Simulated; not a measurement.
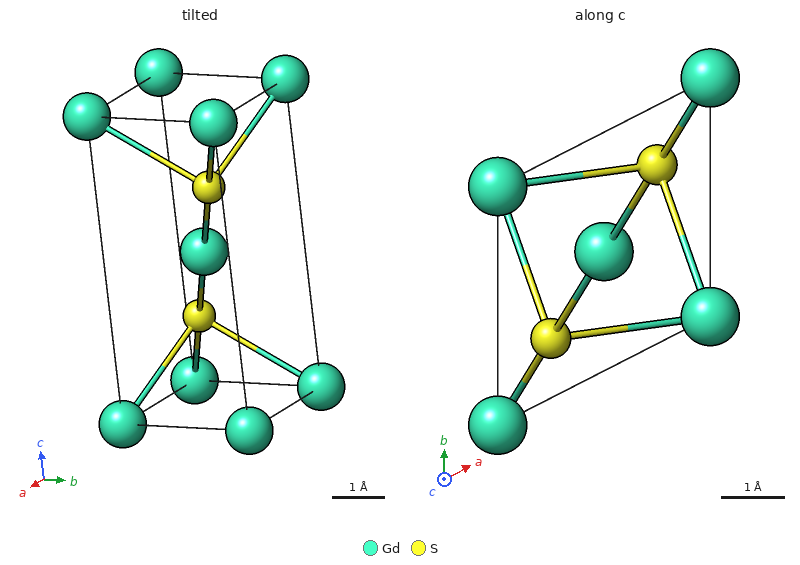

The image is a ball-and-stick drawing of a crystal, viewed slightly off an axis and along the c axis. Lines trace the edges of the unit cell.

GdS, a = 3.960 Å, b = 3.960 Å, c = 6.885 Å, α = 73.29°, β = 73.29°, γ = 60.00°. Strictly the space group is R-3m (No. 166, within 0.01 Å). It is a distorted form of a face-centred cubic structure, space group Fm-3m (No. 225) within 0.25 Å: rock salt (NaCl type). The cell started as a structure type filled with these elements by a generator (whether the compound takes this form wasn't checked). Earlier steps of the study may have refined or changed the cell and positions. It was the input of a calculation with the program.

This one geometry was computed with an electronic-structure code (DFT, plane waves, PAW) at four levels of theory: PBEsol, LDA, r2SCAN and PBE.

**Which level gives the highest pressure at this volume, and what does that say about its equilibrium volume?**

Highest: PBE (0.0 GPa), which points to the largest equilibrium volume. Lowest, with the smallest volume: LDA (-6.3 GPa). Levels within 0.5 GPa of each other can't be told apart.

**How does the band gap change with the level of theory?**

All levels give a metal.

**Collect the results in a table.**

| level | cutoff (eV) | k-mesh of the run's cell | gap (eV) | pressure (GPa) | absolute moment (μB/atom) |
| --- | --- | --- | --- | --- | --- |
| PBEsol | 420 | 10×10×5 | metal | -4.0 | 3.53 |
| LDA | 420 | 10×10×5 | metal | -6.3 | 3.50 |
| r2SCAN | 500 | 10×10×5 | metal | -0.9 | 3.66 |
| PBE | 420 | 10×10×5 | metal | 0.0 | 3.53 |

Gaps are taken on the k-mesh or band path of each run.

Cost: 4 timed runs behind this (inputs of 4 atoms) took 13 s to 1.8 min of wall time each, on 2 threads of Intel Xeon Platinum 8259CL (Skylake/Cascade Lake). Among them: PBEsol single point, 13 s; LDA single point, 14 s; r2SCAN single point, 40 s. Launch command: `dft run input.yaml --threads 2 --pin off --max-ram 2662MiB --backend cpu --events-out ev --progress --plain --runs-dir out`. The times give a sense of scale, and aren't a controlled comparison. The hosts were shared with other jobs. The program was a development build.
